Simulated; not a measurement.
Run report: PbSe, geometry relaxation (part 2 of 2)

Continued. System: PbSe (slab, 8 atoms in the cell). Method: DFT PBEsol, scalar-relativistic, plane waves, PAW, no spin polarisation; cutoff 420 eV, 8×8×1 k-mesh, Gaussian smearing of 0.05 eV. It belongs to a series of runs on one base structure; here: (1 0 0) slab, atoms relaxed.

```
WARN: The output density's exchange-correlation potential varies sharply where the density is thin. Do not read a vacuum level from v_tot or v_xc, or from such a field of the output density. On a cell that repeats whose density bears no net charge and no dipole along the vacuum's axis use v_es (v_loc + v_h of the components); under efield.dipole_correction with no amplitude use v_es + v_field, which holds any external_charges[].barrier, or the levels of the report's work_function block, which leave it out; under a non-zero efield.amplitude the vacuum is tilted and has no level; on a cell that repeats and bears such a dipole with no correction it is tilted too, and efield.dipole_correction with no amplitude gives each side of its ramp a level where efield: is served; in a cell that repeats whose density bears a net charge (total_charge, or a fill off its count) it is curved and has none; of a slab under crystal.periodic whose density bears no net charge use v_es, which has a level on each side, short of where the two are joined; of another it falls or rises all the way out and has none; of a slab beside external_charges read slab_vacuum_level instead, which it has where they leave it neutral. The grid or the basis barely resolves most such structure, and the values can differ between equally converged runs; as a rule a tighter scf.convergence.dr2_threshold does not remove it. Where the density itself ripples (under the LDA too) a higher basis.ecutwfc lessens it. The files hold the spikes' plane waves up to the density's cutoff. Files: v_tot_of_output_density and the like, and their columns of v_z.tsv (output.write_potential); v_xc_of_output_density and the like, and their columns of v_comp_z.tsv (output.write_potential_components). Measured: with its Gaussian average of σ = 0.25 Å subtracted twice, the exchange-correlation potential is over 0.1 eV at 8 of the grid points where the equally averaged density (valence and model cores) is under 1e-3 e/Å³, and 0.194 eV at the most among them, at an averaged density of 9.3e-9 e/Å³. See output.write_potential in the manual, Limitations
SCF converged after 7 iterations
Free energy (F): -68720.303849 eV
Harris-Foulkes:  -68720.303849 eV  (|F-HF|=1.36e-8)
Internal energy: -68720.303849 eV  (E = F + TS)
E sigma→0 (E₀):  -68720.303849 eV
Fermi energy:    2.624803 eV
Dipole field:    D = 0.000083 V/Å  (p = 0.000205 e·Å, saw-weighted, corrected)
Work function:   Φ+ = 4.0587 eV   Φ− = 4.0607 eV
Levels:          The Fermi level and band energies are counted from a zero that moves with the ramp; work functions are not
--- Per-component energies (eV) ---
  E_band       = -2487.883760
  E_kinetic    = 1625.139998
  E_local      = -88082.363755  (includes V_loc(G=0)·N_el)
  E_nonlocal   = -962.953459
  E_hartree    = 43157.099481
  E_xc         = -1290.876701
  E_vxc        = -924.522999  (∫ρ·V_xc dr)
  E_paw        = -48486.554088  (= ΣΔE_a)
  E_vpaw       = -457.378408  (= ΣTr[D̂ρ^β])
  E_aug_tail   = -0.002240  (compensation charges beyond the density's cutoff)
  E_efield     = 0.000000  (sawtooth field / dipole correction)
  E_vefield    = 0.000000  (∫n·V_field dr)
  E_ewald      = 25315.924648
  E_core_change = 4.282268  (= ΣΔE_core)
  E_smearing   = -0.000000  (= −TS)
  E_closure    = -0.000000  (closes the sum)
  Σ components = -68720.303849   (vs F -68720.303849, Δ=0.00e0)
--- Forces (eV/Å), atoms counted from 1 ---
  atom   1  Pb    -0.00000000     0.00000000    -0.00371473
  atom   2  Se    -0.00000000     0.00000000     0.00498445
  atom   3  Pb    -0.00000000     0.00000000     0.00080542
  atom   4  Se     0.00000000     0.00000000     0.00188959
  atom   5  Pb    -0.00000000     0.00000000    -0.00089836
  atom   6  Se    -0.00000000     0.00000000    -0.00188234
  atom   7  Pb     0.00000000     0.00000000     0.00361535
  atom   8  Se    -0.00000000     0.00000000    -0.00482311
  max |Σ_I F_I| component: 2.37e-5 eV/Å
--- Band table (eV; the first three rows and the last of 15) ---
  k-point 0: bands = ["-44.9541", "-44.9541", "-44.9478", "-44.9478", "-44.9477", "-44.9477", "-44.9401", "-44.9401", "-44.9377", "-44.9377", "-44.6630", "-44.6629", "-44.6606", "-44.6605", "-44.6462", "-44.6462", "-44.6461", "-44.6461", "-44.6440", "-44.6439", "-14.4835", "-14.4695", "-14.3507", "-14.3505", "-14.3505", "-14.3504", "-14.3500", "-14.3500", "-14.3414", "-14.3300", "-14.3296", "-14.3158", "-14.3141", "-14.3106", "-14.2952", "-14.2903", "-14.2698", "-14.2698", "-14.2554", "-14.2554", "-11.1865", "-10.9275", "-10.0501", "-9.8038", "-5.1275", "-5.0443", "-4.4870", "-4.0631", "-1.9286", "-0.7663", "-0.7663", "-0.4864", "-0.4803", "-0.4803", "0.2691", "0.2691", "0.4874", "0.4874", "1.0307", "1.4566", "4.0231", "5.0841", "6.1278", "6.1334", "6.4399", "6.5220", "7.0848", "7.0848", "7.1004", "7.1004", "7.1075", "7.5907"]
  k-point 1: bands = ["-44.9541", "-44.9541", "-44.9478", "-44.9478", "-44.9477", "-44.9477", "-44.9401", "-44.9401", "-44.9377", "-44.9377", "-44.6630", "-44.6629", "-44.6606", "-44.6605", "-44.6462", "-44.6462", "-44.6461", "-44.6461", "-44.6440", "-44.6439", "-14.4750", "-14.4623", "-14.3523", "-14.3519", "-14.3506", "-14.3506", "-14.3462", "-14.3460", "-14.3390", "-14.3340", "-14.3339", "-14.3141", "-14.3117", "-14.3057", "-14.2981", "-14.2939", "-14.2714", "-14.2685", "-14.2583", "-14.2555", "-11.1078", "-10.8553", "-10.0136", "-9.7892", "-5.3485", "-5.2678", "-4.7262", "-4.3148", "-1.8612", "-0.6339", "-0.6172", "-0.3734", "-0.3504", "-0.2638", "0.3839", "0.5319", "0.5915", "0.7453", "0.9629", "1.5041", "3.9117", "5.0904", "5.6919", "6.1717", "6.2857", "6.4100", "6.4813", "6.5088", "6.5161", "6.5668", "7.0648", "7.1593"]
  k-point 2: bands = ["-44.9541", "-44.9540", "-44.9478", "-44.9478", "-44.9477", "-44.9477", "-44.9401", "-44.9401", "-44.9377", "-44.9376", "-44.6630", "-44.6629", "-44.6606", "-44.6605", "-44.6462", "-44.6462", "-44.6461", "-44.6461", "-44.6439", "-44.6438", "-14.4542", "-14.4450", "-14.3555", "-14.3554", "-14.3528", "-14.3517", "-14.3439", "-14.3431", "-14.3372", "-14.3359", "-14.3339", "-14.3168", "-14.3042", "-14.3018", "-14.3006", "-14.2932", "-14.2743", "-14.2658", "-14.2654", "-14.2563", "-10.8834", "-10.6539", "-9.9322", "-9.7778", "-5.8255", "-5.7203", "-5.2836", "-4.9005", "-1.6104", "-0.3550", "-0.2554", "0.0175", "0.0943", "0.2445", "0.6094", "0.6912", "0.8553", "1.2622", "1.3047", "1.6153", "3.6820", "4.5653", "4.7840", "5.1055", "5.3604", "5.4119", "5.5138", "5.7567", "5.9383", "5.9767", "6.3140", "6.8824"]
  k-point 14: bands = ["-44.9540", "-44.9540", "-44.9478", "-44.9478", "-44.9477", "-44.9477", "-44.9401", "-44.9401", "-44.9376", "-44.9375", "-44.6631", "-44.6630", "-44.6605", "-44.6604", "-44.6462", "-44.6462", "-44.6461", "-44.6461", "-44.6439", "-44.6438", "-14.4664", "-14.4664", "-14.4454", "-14.4454", "-14.3641", "-14.3641", "-14.3626", "-14.3626", "-14.3501", "-14.3501", "-14.2921", "-14.2921", "-14.2823", "-14.2823", "-14.2792", "-14.2792", "-14.2591", "-14.2591", "-14.2577", "-14.2577", "-9.8465", "-9.8465", "-9.5163", "-9.5163", "-5.4345", "-5.4345", "-5.1004", "-5.1003", "-2.5401", "-2.5401", "-2.2106", "-2.2106", "-1.3047", "-1.3047", "-0.9598", "-0.9598", "-0.2347", "-0.2347", "1.0340", "1.0340", "4.9693", "4.9694", "6.3391", "6.3391", "6.7954", "6.7955", "7.0999", "7.0999", "7.6689", "7.6689", "8.0806", "8.0806"]
--- Relaxed structure (4 steps of the walk, 4 accepted, 0 SCFs on fresh bases) ---
  F+E_penalty+E_count = -68720.30384853 eV   max|allowed force component| = 4.987e-3 eV/Å
  atoms:
    - { symbol: Pb, position: [3.050697517911233e-36, 0.0, 0.3158742331896654] }
    - { symbol: Se, position: [0.5, 0.5, 0.31257522748205124] }
    - { symbol: Pb, position: [0.5, 0.5, 0.4318164069558173] }
    - { symbol: Se, position: [1.6560929917321148e-36, 0.0, 0.4339358717569169] }
    - { symbol: Pb, position: [-1.1331161021885798e-36, 0.0, 0.5681839966873159] }
    - { symbol: Se, position: [0.5, 0.5, 0.5660643921720065] }
    - { symbol: Pb, position: [0.5, 0.5, 0.6841268613202109] }
    - { symbol: Se, position: [-3.225023161613231e-36, 0.0, 0.6874230104360161] }
```

Trajectory as extended XYZ (Å, eV, eV/Å), 4 frames, from step=1 to step=4
```
8
Lattice="4.3156 0.0000 0.0000 0.0000 4.3156 0.0000 0.0000 0.0000 24.1547" Properties=species:S:1:pos:R:3:forces:R:3 step=1 energy=-68720.14387
Pb    0.0000    0.0000    7.5000    0.0000   0.0000   0.4370
Se    2.1578    2.1578    7.5000    0.0000   0.0000   0.1807
Pb    2.1578    2.1578   10.5516    0.0000   0.0000  -0.3881
Se    0.0000    0.0000   10.5516    0.0000   0.0000  -0.3985
Pb    0.0000    0.0000   13.6032    0.0000   0.0000   0.3880
Se    2.1578    2.1578   13.6032    0.0000   0.0000   0.3986
Pb    2.1578    2.1578   16.6547    0.0000   0.0000  -0.4370
Se    0.0000    0.0000   16.6547    0.0000   0.0000  -0.1806
8
Lattice="4.3156 0.0000 0.0000 0.0000 4.3156 0.0000 0.0000 0.0000 24.1547" Properties=species:S:1:pos:R:3:forces:R:3 step=2 energy=-68720.29089
Pb    0.0000    0.0000    7.6939    0.0000   0.0000  -0.1268
Se    2.1578    2.1578    7.5777    0.0000   0.0000   0.0456
Pb    2.1578    2.1578   10.4768    0.0000   0.0000  -0.1254
Se    0.0000    0.0000   10.5351    0.0000   0.0000  -0.0214
Pb    0.0000    0.0000   13.6779    0.0000   0.0000   0.1240
Se    2.1578    2.1578   13.6197    0.0000   0.0000   0.0227
Pb    2.1578    2.1578   16.4608    0.0000   0.0000   0.1262
Se    0.0000    0.0000   16.5771    0.0000   0.0000  -0.0447
8
Lattice="4.3156 0.0000 0.0000 0.0000 4.3156 0.0000 0.0000 0.0000 24.1547" Properties=species:S:1:pos:R:3:forces:R:3 step=3 energy=-68720.30342
Pb    0.0000    0.0000    7.6273    0.0000   0.0000   0.0197
Se    2.1578    2.1578    7.5417    0.0000   0.0000   0.0048
Pb    2.1578    2.1578   10.4216    0.0000   0.0000   0.0214
Se    0.0000    0.0000   10.4861    0.0000   0.0000  -0.0283
Pb    0.0000    0.0000   13.7329    0.0000   0.0000  -0.0193
Se    2.1578    2.1578   13.6688    0.0000   0.0000   0.0267
Pb    2.1578    2.1578   16.5274    0.0000   0.0000  -0.0187
Se    0.0000    0.0000   16.6132    0.0000   0.0000  -0.0064
8
Lattice="4.3156 0.0000 0.0000 0.0000 4.3156 0.0000 0.0000 0.0000 24.1547" Properties=species:S:1:pos:R:3:forces:R:3 step=4 energy=-68720.30385
Pb    0.0000    0.0000    7.6299    0.0000   0.0000  -0.0037
Se    2.1578    2.1578    7.5502    0.0000   0.0000   0.0050
Pb    2.1578    2.1578   10.4304    0.0000   0.0000   0.0008
Se    0.0000    0.0000   10.4816    0.0000   0.0000   0.0019
Pb    0.0000    0.0000   13.7243    0.0000   0.0000  -0.0009
Se    2.1578    2.1578   13.6731    0.0000   0.0000  -0.0019
Pb    2.1578    2.1578   16.5249    0.0000   0.0000   0.0036
Se    0.0000    0.0000   16.6045    0.0000   0.0000  -0.0048
```

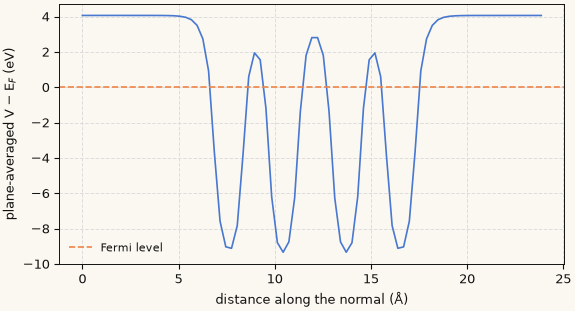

Fig. 1: Plane average of the electrostatic potential energy of an electron across the cell, from the Fermi level. The vacuum level lies 4.06 eV above the Fermi level.

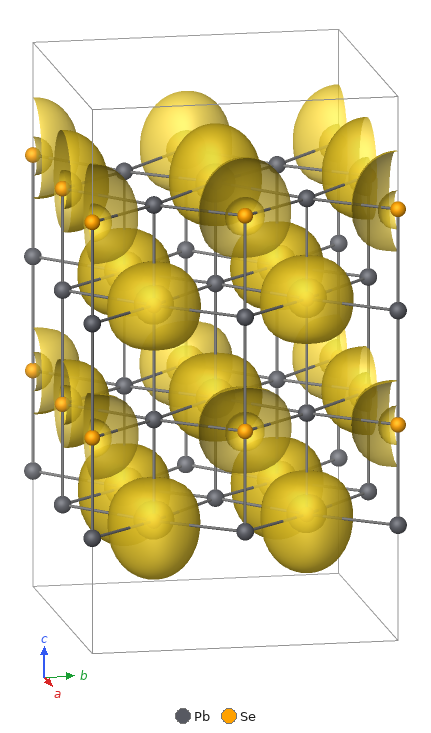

Fig. 2: Isosurface of the ELF at 0.65 (yellow), seen slightly off an axis. Only the valence region is drawn (cores and ρ < 0.01 e/Å³ removed). Sticks mark near contacts. Counts are for one cell; the picture repeats the cell along the surface. Along the contacts the grid gives the following. Pb–Se (2.85 Å): the ELF peaks at about 0.80 in the valence shell of Se, 0.9 Å from its nucleus, and drops to about 0.25 between the two atoms. Pb–Se (3.05 Å): the ELF peaks at about 0.80 in the valence shell of Se, 0.8 Å from its nucleus, and drops to about 0.25 between the two atoms. The plotted fields are those of the smooth pseudo-waves, so they aren't physical inside the PAW spheres.

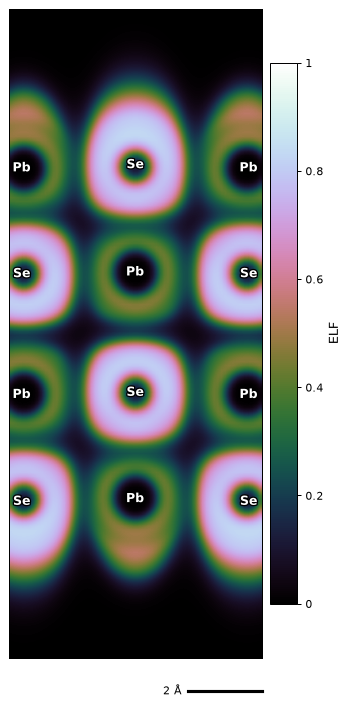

Fig. 3: ELF on the (110) plane of the calculation cell, a cut from vacuum to vacuum. The section cuts through Pb and Se sites. Pb–Se (2.85 Å): the ELF peaks at about 0.80 in the valence shell of Se, 0.9 Å from its nucleus, and drops to about 0.25 between the two atoms. Pb–Se (3.05 Å): the ELF peaks at about 0.80 in the valence shell of Se, 0.8 Å from its nucleus, and drops to about 0.25 between the two atoms. Pb–Se (3.24 Å): the ELF peaks at about 0.80 in the valence shell of Se, 0.9 Å from its nucleus, and drops to about 0.20 between the two atoms.

This output came from the following input.

Input file
```yaml
crystal:
  lattice:
    - [4.3155822494, 0.0, 0.0]
    - [0.0, 4.3155822494, 0.0]
    - [0.0, 0.0, 24.1547324201]
  atoms:
    - { symbol: Pb, position: [0.0, 0.0, 0.3104981612] }
    - { symbol: Se, position: [0.5, 0.5, 0.3104981612] }
    - { symbol: Pb, position: [0.5, 0.5, 0.4368327204] }
    - { symbol: Se, position: [0.0, 0.0, 0.4368327204] }
    - { symbol: Pb, position: [0.0, 0.0, 0.5631672796] }
    - { symbol: Se, position: [0.5, 0.5, 0.5631672796] }
    - { symbol: Pb, position: [0.5, 0.5, 0.6895018388] }
    - { symbol: Se, position: [0.0, 0.0, 0.6895018388] }
basis:
  ecutwfc: 420
kpoints:
  mp_grid: { grid: [8, 8, 1] }
hamiltonian:
  xc: pbesol
scf:
  occupations: { method: gaussian, width: 0.05 }
output:
  forces: true
  eigenvalues: true
  write_density: true
  write_potential: true
  elf: true
  volumetric_format: npy
relax:
  adjacent_minimum: "off"
  f_tol: 0.02
  max_steps: 60
efield:
  axis: 3
  dipole_correction: true
  ramp_width: 0.04
```

Command:
```bash
dft run input.yaml --threads 2 --pin off --max-ram 4096MiB --backend cpu --events-out ev --progress --plain --runs-dir out
```

Key numbers

- outcome: converged
- electrons treated: 120
- free energy: −68720.3038 eV
- vacuum level above the Fermi level, top face: 4.06 eV
- vacuum level above the Fermi level, bottom face: 4.06 eV
- Fermi energy: 2.625 eV
- gap on the k-point mesh: 1.10 eV
- final volume: 449.86 Å³
- vacuum level above the Fermi level (upper face): 4.06 eV
- largest force (length of the vector) at the end: 0.005 eV/Å
- hardware: 2 threads of Intel Xeon (Sapphire Rapids), 64 GiB of memory available, shared host
- wall time: 91 s (CPU time 3 min)
- peak memory: 0.91 GiB

Remarks

The program warns: the exchange-correlation potential is rough where the density is thin. Spin–orbit coupling is left out, which matters for Pb.
